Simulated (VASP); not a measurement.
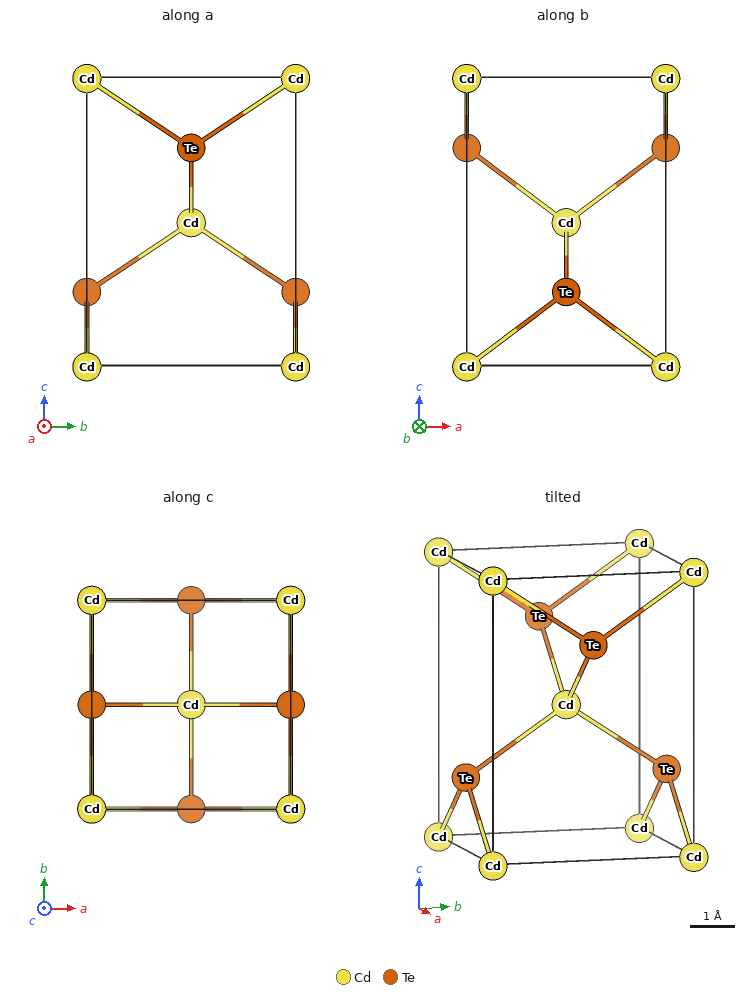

A ball-and-stick rendering, viewed along the a axis, along the b axis, along the c axis and slightly off an axis. The lines enclose the conventional unit cell; boundary atoms appear with their images.

Lattice parameters: a = 4.5268 Å, b = 4.7503 Å, c = 6.5599 Å, α = 90.000°, β = 90.000°, γ = 90.000°.

**Write down what is shown as a CIF with its space group and independent sites, with free fractional coordinates to two decimals.**

```cif
data_structure
_symmetry_space_group_name_H-M 'I m m 2'
_symmetry_Int_Tables_number 44
_cell_length_a 4.5268
_cell_length_b 4.7503
_cell_length_c 6.5599
_cell_angle_alpha 90.000
_cell_angle_beta 90.000
_cell_angle_gamma 90.000
_cell_volume 141.06
loop_
_atom_site_label
_atom_site_type_symbol
_atom_site_symmetry_multiplicity
_atom_site_Wyckoff_symbol
_atom_site_fract_x
_atom_site_fract_y
_atom_site_fract_z
_atom_site_occupancy
Cd1 Cd 2 a 0.50 0.50 0.50 1
Te1 Te 2 b 0.00 0.50 0.75 1
```

The cell started as a structure type filled with these elements by a generator (whether the compound takes this form wasn't checked). The cell was then strained or its atoms displaced on purpose. VASP was used for an electronic-structure calculation on it.

The PBE single point behind this (2 atoms in its input) took 21 s on one MPI rank of Intel Xeon 6975P-C. The command was `mpirun -np 1 vasp_std`. The host was shared, so the time is rough.
